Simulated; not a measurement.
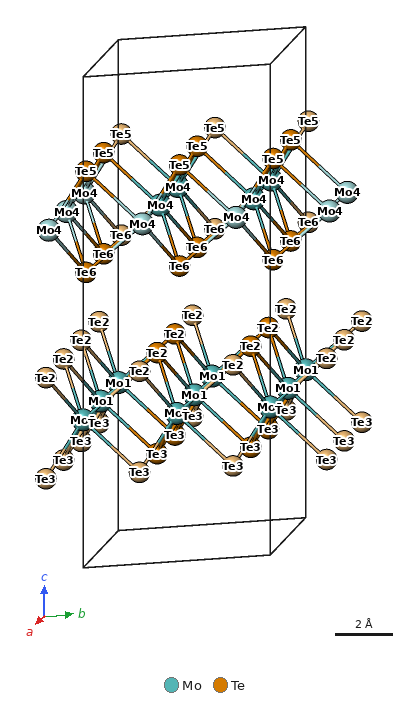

Figure 1. The structure as given in the input (ball-and-stick view of the 2 × 2 repeat of the cell, with the vacuum cut short, seen slightly off an axis; neighbours outside the cell are drawn fainter; atoms are numbered from 1 in the order of the input). An atom can appear more than once, as a periodic image. Near neighbours in the periodic cell (some may lie outside the picture): Mo has 6 Te at 2.72 Å; Te has 3 Mo at 2.72 Å.

## What a change does: single-point calculation on MoTe2

System: MoTe2 (slab, 6 atoms in the cell).
Method of the first run: DFT, PBE, dispersion d3bj, plane waves, PAW, PAW set soft_1, no spin polarisation.

Text and figures count atoms from 1; the logs count them from 0 in places.

## The input, the first run
```yaml
crystal:
  lattice:
    - [3.5045967839, 0.0, 0.0]
    - [-1.7522983919, 3.0350698449, 0.0]
    - [0.0, 0.0, 24.7664281984]
  atoms:
    - { symbol: Mo, position: [0.0, 0.0, 0.2549877929] }
    - { symbol: Te, position: [0.3333333333, 0.6666666667, 0.3283068859] }
    - { symbol: Te, position: [0.3333333333, 0.6666666667, 0.1816975772] }
    - { symbol: Mo, position: [1.1666666667, 1.6666666667, 0.5375682487] }
    - { symbol: Te, position: [0.8333333333, 1.0, 0.6108590846] }
    - { symbol: Te, position: [0.8333333333, 1.0, 0.4642481297] }
kpoints:
  mp_grid: { grid: [9, 9, 1] }
hamiltonian:
  xc: pbe
  pseudopotentials: { kind: paw, paw: { folder: soft_1 } }
  dispersion: d3bj
scf:
  occupations: { method: gaussian, width: 0.05 }
  algorithm: density_mixing
output:
  forces: true
  eigenvalues: true
efield:
  axis: 3
  dipole_correction: true
  ramp_width: 0.04
```

Command:
```bash
dft run input.yaml --threads 1 --pin off --max-ram 3072MiB --backend cpu --events-out ev --progress --plain --runs-dir out
```

Hardware: 1 thread of Arm Neoverse V1, 24 GiB of memory available, shared host.

## Output, shortened to warnings, some set-up lines, iterations and results (the first run)
```
Basis set: ecut = 420 eV, 5141 PW (Γ), exchange–correlation on 48×48×360 points (8 copies of the dense FFT grid, shifted against one another)
Symmetry: 1 space group operations
k-points: 41 of 81 (time reversal used)
Initial density: superposition of atomic densities (neutral atoms: chi_scale 0, normalization atom)
[...]
SCF iter   1: F=—  HF=-37837.895219 eV  |F-HF|=—  |Δ(HF+E_count)|=         —  Δρ=3.68e-2  dr2=4.81e0  ethr=3.10e-3  p=-0.000 e·Å  D=-1.65e-8 V/Å  ΔV_dip=0.00 eV  …
SCF iter   2: F=—  HF=-37837.018508 eV  |F-HF|=—  |Δ(HF+E_count)|=   8.77e-1  Δρ=1.64e-2  dr2=2.88e0  ethr=3.10e-3  p=0.000 e·Å  D=3.63e-5 V/Å  ΔV_dip=-0.00 eV  …
SCF iter   3: F=—  HF=-37836.726836 eV  |F-HF|=—  |Δ(HF+E_count)|=   2.92e-1  Δρ=1.19e-2  dr2=4.43e-1  ethr=3.10e-3  p=-0.000 e·Å  D=-2.56e-5 V/Å  ΔV_dip=0.00 eV  …
SCF iter   4: F=—  HF=-37836.653486 eV  |F-HF|=—  |Δ(HF+E_count)|=   7.34e-2  Δρ=4.93e-3  dr2=7.85e-2  ethr=4.82e-4  p=0.000 e·Å  D=1.72e-5 V/Å  ΔV_dip=-0.00 eV  …
SCF iter   5: F=—  HF=-37836.639115 eV  |F-HF|=—  |Δ(HF+E_count)|=   1.44e-2  Δρ=1.01e-3  dr2=6.47e-3  ethr=8.54e-5  p=-0.000 e·Å  D=-7.31e-5 V/Å  ΔV_dip=0.00 eV  …
SCF iter   6: F=—  HF=-37836.638662 eV  |F-HF|=—  |Δ(HF+E_count)|=   4.53e-4  Δρ=3.57e-4  dr2=3.23e-3  ethr=7.04e-6  p=0.000 e·Å  D=8.31e-5 V/Å  ΔV_dip=-0.00 eV  …
SCF iter   7: F=—  HF=-37836.638596 eV  |F-HF|=—  |Δ(HF+E_count)|=   6.62e-5  Δρ=1.38e-4  dr2=2.06e-4  ethr=3.52e-6  p=-0.000 e·Å  D=-2.53e-5 V/Å  ΔV_dip=0.00 eV  …
SCF iter   8: F=—  HF=-37836.638594 eV  |F-HF|=—  |Δ(HF+E_count)|=   1.89e-6  Δρ=5.32e-5  dr2=3.74e-5  ethr=2.24e-7  p=0.000 e·Å  D=1.67e-4 V/Å  ΔV_dip=-0.00 eV  …
SCF iter   9: F=—  HF=-37836.638640 eV  |F-HF|=—  |Δ(HF+E_count)|=   4.65e-5  Δρ=4.91e-5  dr2=3.09e-5  ethr=4.07e-8  p=-0.000 e·Å  D=-1.95e-4 V/Å  ΔV_dip=0.00 eV  …
SCF iter  10: F=—  HF=-37836.638638 eV  |F-HF|=—  |Δ(HF+E_count)|=   2.80e-6  Δρ=1.08e-5  dr2=9.62e-7  ethr=3.35e-8  p=-0.000 e·Å  D=-2.61e-5 V/Å  ΔV_dip=0.00 eV  …
SCF iter  11: F=—  HF=-37836.638638 eV  |F-HF|=—  |Δ(HF+E_count)|=   3.08e-8  Δρ=4.40e-6  dr2=1.34e-7  ethr=1.05e-9  p=0.000 e·Å  D=7.10e-7 V/Å  ΔV_dip=-0.00 eV  …
SCF iter  12: F=—  HF=-37836.638638 eV  |F-HF|=—  |Δ(HF+E_count)|=   3.15e-8  Δρ=3.95e-6  dr2=1.88e-7  ethr=1.09e-10  p=-0.000 e·Å  D=-1.69e-5 V/Å  ΔV_dip=0.00 eV  …
SCF iter  13: F=-37836.638638 eV  HF=-37836.638638 eV  |F-HF|=6.08e-9  |Δ(HF+E_count)|=   1.86e-8  Δρ=8.50e-7  dr2=8.11e-9  ethr=1.09e-10  p=0.000 e·Å  D=1.05e-6 V/Å  …
SCF 1 converged in 13 iterations: F = -37836.638638 eV  dr2 = 8.11e-9
SCF converged after 13 iterations
Free energy (F): -37836.638638 eV
Harris-Foulkes:  -37836.638638 eV  (|F-HF|=6.08e-9)
Internal energy: -37836.638638 eV  (E = F + TS)
E sigma→0 (E₀):  -37836.638638 eV
Fermi energy:    5.485104 eV
Dipole field:    D = -0.000022 V/Å  (p = -0.000032 e·Å, saw-weighted, corrected)
Work function:   Φ+ = 4.2673 eV   Φ− = 4.2668 eV
Levels:          The Fermi level and band energies are counted from a zero that moves with the ramp; work functions are not
--- Per-component energies (eV) ---
  E_band       = -1824.003421
  E_kinetic    = 1536.441875
  E_local      = -72280.657360  (includes V_loc(G=0)·N_el)
  E_nonlocal   = 565.178409
  E_hartree    = 35555.759571
  E_xc         = -842.433848
  E_vxc        = -847.508618  (∫ρ·V_xc dr)
  E_paw        = -25112.424276  (= ΣΔE_a)
  E_vpaw       = -1908.983499  (= ΣTr[D̂ρ^β])
  E_aug_tail   = 0.000465  (compensation charges beyond the density's cutoff)
  E_efield     = 0.000000  (sawtooth field / dipole correction)
  E_vefield    = -0.000000  (∫n·V_field dr)
  E_ewald      = 22744.310122
  E_disp       = -2.813595  (pairwise vdW)
  E_smearing   = -0.000000  (= −TS)
  E_closure    = 0.000000  (closes the sum)
  Σ components = -37836.638638   (vs F -37836.638638, Δ=0.00e0)
--- Forces (eV/Å), atoms counted from 1 ---
  atom   1  Mo    -0.04485896    -0.00956532    -0.00010270
  atom   2  Te    -0.07446335    -0.03392395     0.00000826
  atom   3  Te     0.00738221    -0.00006835    -0.00052700
  atom   4  Mo     0.04485986     0.00956541     0.00000636
  atom   5  Te    -0.00738227     0.00006837     0.00030221
  atom   6  Te     0.07446256     0.03392390     0.00030726
  max |Σ_I F_I| component: 5.61e-6 eV/Å
```

For the second run the input was changed thus:
```diff
-    - { symbol: Mo, position: [0.0, 0.0, 0.2549877929] }
-    - { symbol: Te, position: [0.3333333333, 0.6666666667, 0.3283068859] }
+    - { symbol: Mo, position: [0.0, 0.0, 0.254976543] }
+    - { symbol: Te, position: [0.3333333333, 0.6666666667, 0.3283324534] }
-    - { symbol: Mo, position: [1.1666666667, 1.6666666667, 0.5375682487] }
-    - { symbol: Te, position: [0.8333333333, 1.0, 0.6108590846] }
-    - { symbol: Te, position: [0.8333333333, 1.0, 0.4642481297] }
+    - { symbol: Mo, position: [1.3333333333, 1.6666666667, 0.531569014] }
+    - { symbol: Te, position: [1.0, 1.0, 0.6048426914] }
+    - { symbol: Te, position: [1.0, 1.0, 0.4582170607] }
+basis:
+  xc_grid: 2
-  algorithm: density_mixing
+accuracy: medium
```

Predict how the results change.

With the same functional and potentials, the second run lies 6.9 meV per atom lower (other lines of the input change too). The gap on the mesh goes from 1.04 to 0.90 eV. The largest force goes from 0.082 to 0.003 eV/Å. The SCF takes 11 iterations against 13. The irreducible k-points go from 41 to 12. On the same kind of shared host the second run took about 0.25 times as long.

## Output, shortened to warnings, some set-up lines, iterations and results (the second run)
```
Basis set: ecut = 420 eV, 5141 PW (Γ), exchange–correlation on 48×48×360 points (8 copies of the dense FFT grid, shifted against one another)
Symmetry: 6 space group operations
k-points: 12 of 81 (time reversal used)
Initial density: superposition of atomic densities (neutral atoms: chi_scale 0, normalization atom)
[...]
SCF iter   1: F=—  HF=-37837.930865 eV  |F-HF|=—  |Δ(HF+E_count)|=         —  Δρ=3.68e-2  dr2=4.80e0  ethr=3.10e-3  p=0.000 e·Å  D=8.50e-8 V/Å  ΔV_dip=-0.00 eV  …
SCF iter   2: F=—  HF=-37837.058026 eV  |F-HF|=—  |Δ(HF+E_count)|=   8.73e-1  Δρ=1.64e-2  dr2=2.86e0  ethr=3.10e-3  p=0.000 e·Å  D=9.14e-5 V/Å  ΔV_dip=-0.00 eV  …
SCF iter   3: F=—  HF=-37836.767650 eV  |F-HF|=—  |Δ(HF+E_count)|=   2.90e-1  Δρ=1.19e-2  dr2=4.38e-1  ethr=3.10e-3  p=-0.000 e·Å  D=-3.54e-5 V/Å  ΔV_dip=0.00 eV  …
SCF iter   4: F=—  HF=-37836.694547 eV  |F-HF|=—  |Δ(HF+E_count)|=   7.31e-2  Δρ=4.84e-3  dr2=7.50e-2  ethr=4.76e-4  p=0.000 e·Å  D=3.26e-5 V/Å  ΔV_dip=-0.00 eV  …
SCF iter   5: F=—  HF=-37836.680909 eV  |F-HF|=—  |Δ(HF+E_count)|=   1.36e-2  Δρ=1.03e-3  dr2=7.94e-3  ethr=8.15e-5  p=-0.000 e·Å  D=-1.51e-4 V/Å  ΔV_dip=0.00 eV  …
SCF iter   6: F=—  HF=-37836.680220 eV  |F-HF|=—  |Δ(HF+E_count)|=   6.89e-4  Δρ=3.47e-4  dr2=2.16e-3  ethr=8.64e-6  p=0.000 e·Å  D=1.28e-4 V/Å  ΔV_dip=-0.00 eV  …
SCF iter   7: F=—  HF=-37836.680245 eV  |F-HF|=—  |Δ(HF+E_count)|=   2.56e-5  Δρ=1.26e-4  dr2=1.56e-4  ethr=2.35e-6  p=-0.000 e·Å  D=-1.15e-4 V/Å  ΔV_dip=0.00 eV  …
SCF iter   8: F=—  HF=-37836.680269 eV  |F-HF|=—  |Δ(HF+E_count)|=   2.37e-5  Δρ=1.06e-4  dr2=1.71e-4  ethr=1.70e-7  p=0.001 e·Å  D=4.88e-4 V/Å  ΔV_dip=-0.01 eV  …
SCF iter   9: F=—  HF=-37836.680254 eV  |F-HF|=—  |Δ(HF+E_count)|=   1.47e-5  Δρ=2.96e-5  dr2=1.01e-5  ethr=1.70e-7  p=-0.000 e·Å  D=-4.34e-5 V/Å  ΔV_dip=0.00 eV  …
SCF iter  10: F=—  HF=-37836.680300 eV  |F-HF|=—  |Δ(HF+E_count)|=   4.54e-5  Δρ=7.40e-6  dr2=6.54e-7  ethr=1.10e-8  p=-0.000 e·Å  D=-2.07e-6 V/Å  ΔV_dip=0.00 eV  …
SCF iter  11: F=-37836.680300 eV  HF=-37836.680300 eV  |F-HF|=1.13e-8  |Δ(HF+E_count)|=   3.22e-8  Δρ=2.51e-6  dr2=3.86e-8  ethr=1.09e-10  p=-0.000 e·Å  D=-3.08e-6 V/Å  …
SCF 1 converged in 11 iterations: F = -37836.680300 eV  dr2 = 3.86e-8
SCF converged after 11 iterations
Free energy (F): -37836.680300 eV
Harris-Foulkes:  -37836.680300 eV  (|F-HF|=1.13e-8)
Internal energy: -37836.680300 eV  (E = F + TS)
E sigma→0 (E₀):  -37836.680300 eV
Fermi energy:    5.537551 eV
Dipole field:    D = 0.000019 V/Å  (p = 0.000028 e·Å, saw-weighted, corrected)
Work function:   Φ+ = 4.2123 eV   Φ− = 4.2128 eV
Levels:          The Fermi level and band energies are counted from a zero that moves with the ramp; work functions are not
--- Per-component energies (eV) ---
  E_band       = -1824.546164
  E_kinetic    = 1536.522644
  E_local      = -74639.161201  (includes V_loc(G=0)·N_el)
  E_nonlocal   = 565.142269
  E_hartree    = 36734.779963
  E_xc         = -842.527393
  E_vxc        = -847.649808  (∫ρ·V_xc dr)
  E_paw        = -25112.397845  (= ΣΔE_a)
  E_vpaw       = -1908.925166  (= ΣTr[D̂ρ^β])
  E_aug_tail   = 0.000466  (compensation charges beyond the density's cutoff)
  E_efield     = 0.000000  (sawtooth field / dipole correction)
  E_vefield    = -0.000000  (∫n·V_field dr)
  E_ewald      = 23923.807680
  E_disp       = -2.846883  (pairwise vdW)
  E_smearing   = -0.000000  (= −TS)
  E_closure    = -0.000000  (closes the sum)
  Σ components = -37836.680300   (vs F -37836.680300, Δ=0.00e0)
--- Forces (eV/Å), atoms counted from 1 ---
  atom   1  Mo    -0.00000000     0.00000000    -0.00002828
  atom   2  Te     0.00000000     0.00000000    -0.00290659
  atom   3  Te     0.00000000     0.00000000     0.00241132
  atom   4  Mo     0.00000000     0.00000000    -0.00037027
  atom   5  Te     0.00000000     0.00000000    -0.00063121
  atom   6  Te    -0.00000000    -0.00000000     0.00152554
  max |Σ_I F_I| component: 5.01e-7 eV/Å
```

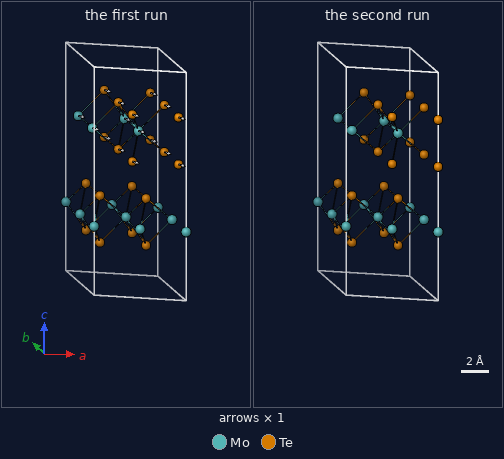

Figure 2. The two input geometries at one scale (ball-and-stick view of the 2 × 2 repeat of the cell, with the vacuum cut short, seen slightly off an axis). The white arrows on the first give the shifts of the atoms relative to the cell, at true length. The largest moves, 0.60 Å, are those of Mo and Te atoms. By element the largest moves are Te 0.60 Å, Mo 0.60 Å. The cell stays as it was.

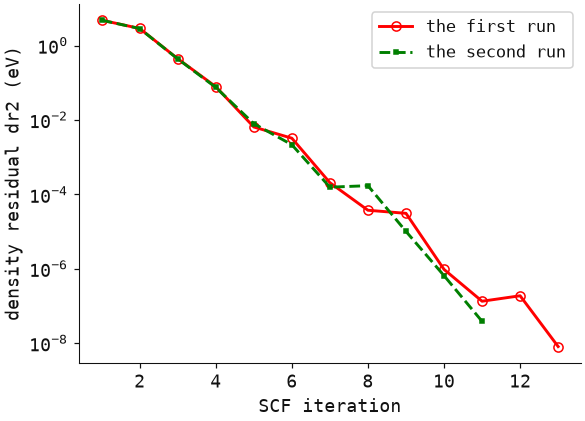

Figure 3. Convergence of the two runs: density residual dr2 against the SCF iteration. The first run takes 13 iterations in all, and the second run takes 11.

## The two runs side by side

```tsv
quantity	the first run	the second run
outcome	converged	converged
free energy per atom (eV)	−6306.1064	−6306.1134
gap on the mesh (eV)	1.04	0.90
largest force (eV/Å)	0.082	0.003
SCF iterations	13	11
irreducible k-points	41	12
plane waves at Γ	5141	5141
wall time (shared host)	93 s	24 s
```
